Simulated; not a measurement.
**YbO: density, localisation and related maps**

The calculation's input:

```
crystal:
  lattice:
    - [0.0, 2.4091556939, 2.4091556939]
    - [2.4091556939, 0.0, 2.4091556939]
    - [2.4091556939, 2.4091556939, 0.0]
  atoms:
    - { symbol: Yb, position: [0.5, 0.5, 0.5] }
    - { symbol: O, position: [0.0, 0.0, 0.0] }
basis:
  ecutwfc: 420
kpoints:
  mp_grid: { grid: [16, 16, 16] }
hamiltonian:
  xc: pbe
scf:
  occupations: { method: gaussian, width: 0.15 }
output:
  forces: true
  stress: true
  eigenvalues: true
  write_density: true
  write_potential: true
  elf: true
  volumetric_format: npy
```

Run with:

```sh
dft run input.yaml --threads 2 --pin off --max-ram 5120MiB --backend cpu --events-out ev --progress --plain --runs-dir out
```

Below, planes, directions and counts refer to the conventional cell (a = 4.82 Å, b = 4.82 Å, c = 4.82 Å, α = 90.00°, β = 90.00°, γ = 90.00°).

Space group Fm-3m; a generated structure, not necessarily the stable one; built by placing these elements on a known structure type; computed without spin polarisation; no Hubbard U on the f states and no spin–orbit coupling.

Theory: DFT PBE, scalar-relativistic, plane waves, PAW.

In a PAW calculation such maps are meaningful between the atoms, not at the nuclei.

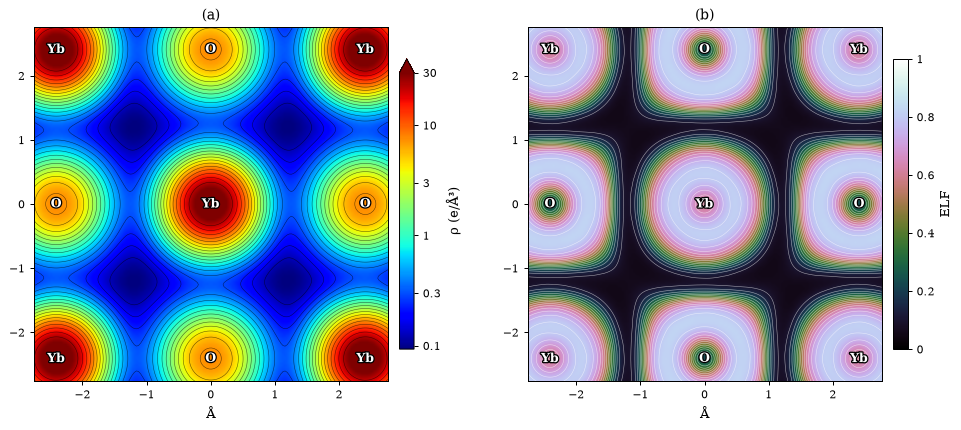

Figure 1. (a) valence charge density (pseudo); (b) ELF on the (001) plane of the conventional cell.

Question: What do the fields say about this system?

Answer:
- The plane passes through Yb and O nuclei.
- Yb–O (2.41 Å): the density is about 0.33 e/Å³ at the midpoint; the ELF is about 0.10 at the midpoint: no localised pair shows between them.
- Between the atoms the lowest density in this plane is 0.09 e/Å³.
- The features right at Yb lie inside the PAW spheres, where the map follows smoothed inner orbitals and isn't to be read closely.

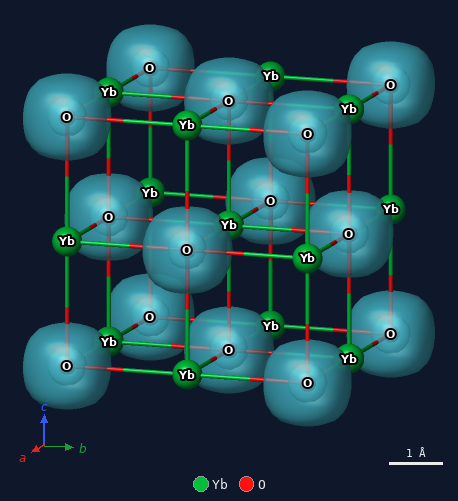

Figure 2. Isosurface of the electron localisation function at 0.7 (cyan), seen slightly off an axis. Only the valence region is drawn (cores and ρ < 0.01 e/Å³ removed). Sticks mark near contacts.

Question: What do the ELF domains correspond to?

Answer: At this value the surface marks out four regions wrapped around O (the valence shell of each), counted in one cell of 8 atoms. Any copies at cell faces, edges or corners count once.

Question: Does the calculation make it a metal, or give it a gap?

Answer: It is metallic or semimetallic at this level of theory: no gap opens; semilocal functionals without U, or without the true magnetic order, often close the gap of such compounds.

Time and hardware: a run of the PBE single point behind this (2 atoms in its input) needed 2.9 s on 2 threads of Arm Neoverse V2, with a peak memory of 0.36 GiB. The host was shared with other jobs. The program was a development build.
